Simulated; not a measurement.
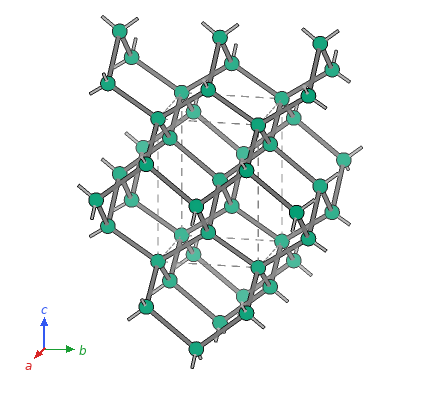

A cut-out of a periodic net derived from a crystal structure. Nodes are coloured by topological kind. Edges to nodes outside the piece are drawn as stubs.

Classify the net: periodicity, connectivity, name.

Answer. A uninodal 4-connected, three-periodic net. It is the dia net, known from diamond, zinc blende and cristobalite.

Give point symbol and coordination sequence.

Answer. 6^6, sequence 4, 12, 24, 42.

Origin of the net. System ZnCdSe₂ (space group P-4m2, No. 115); source of the atomic positions: the input geometry of an electronic-structure calculation (not necessarily at equilibrium); the starting structure was generated, so it need not be a known form of this composition. Bonds are taken as Cd–Se below 3 Å and Se–Zn below 2.8 Å; no other contact counts. Atoms with one bond or none are removed and atoms with two bonds are replaced by edges, until no such atom is left. Zn, Se and Cd are 4-connected nodes.

Timing: the r2SCAN single point behind this (4 atoms in its input) took 7.7 s of wall time on 4 threads of Arm Neoverse N1. The host was shared, so the time is rough. The program was a development build.
